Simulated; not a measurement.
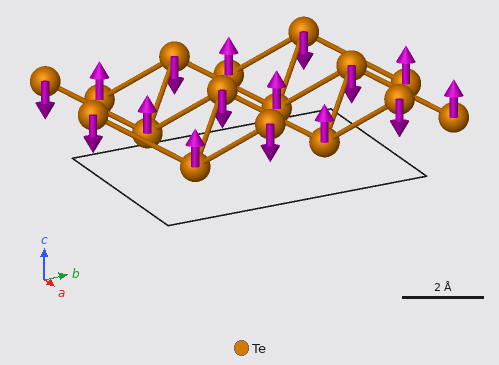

This is a relaxation of a free-standing layer of Te (a generated structure, set up in P-3m1) (coarse preliminary run). The starting structure is drawn; purple arrows show the displacements (the part carried along by the change of the cell is left out), 3 times their true length.

A ball-and-stick model of the 2 × 2 repeat of the cell, outlined in the plane, without the vacuum, seen slightly off an axis.

These are results of DFT PBE, scalar-relativistic, plane waves, PAW, not measurements.

Input file:
```yaml
crystal:
  lattice:
    - [4.564445, 0.0, 0.0]
    - [-2.282222, 3.952925, 0.0]
    - [0.0, 0.0, 16.0]
  atoms:
    - { symbol: Te, position: [0.33333333, 0.66666667, 0.54515332] }
    - { symbol: Te, position: [0.66666667, 0.33333333, 0.45484668] }
  periodic: [true, true, false]
basis:
  ecutwfc: 420
kpoints:
  mp_grid: { grid: [6, 6, 1] }
hamiltonian:
  xc: pbe
scf:
  occupations: { method: gaussian, width: 0.1 }
  lower_state_search: "off"
output:
  forces: true
  stress: true
  eigenvalues: true
relax:
  adjacent_minimum: "off"
  f_tol: 0.04
  max_steps: 70
  cell: { stress_2d_tol: 0.16 }
```

Run as
```bash
dft run input.yaml --threads 1 --pin off --max-ram 2048MiB --backend cpu --events-out ev --progress --plain --runs-dir out
```

Describe the change and its energy.

Answer. The largest moves relative to the cell and the layer's centre, 0.32 Å, are those of Te1 and Te2. Te1 goes along the normal (−c). In the plane the drawn cell goes a 9.129 → 9.860 Å (+8.0 %), b 9.129 → 9.860 Å (+8.0 %). Near-neighbour distances that change, for instance: Te1–Te2 3.005 → 2.956 Å. Among the angles between lasting bonds that change: Te2–Te1–Te2 98.8° → 113.0°. After 5 accepted moves (6 points after the start) the energy has fallen by 0.647 eV per cell of the calculation. Largest force component: 1.2 eV/Å at the start, 0.0069 eV/Å at the end. The SCF was repeated once at an unchanged geometry on a basis and grid sized afresh for the cell, which shifted the energy by 1.5 meV per cell of the calculation at most. The program noted that it reset the height of the cell.

Time and hardware: the PBE cell relaxation behind this (2 atoms in its input) took 42 s of wall time on one thread of Intel Xeon Platinum 8175M (Skylake/Cascade Lake), with a peak memory of 0.67 GiB. The host was shared, so the time is rough. The program was a development build.
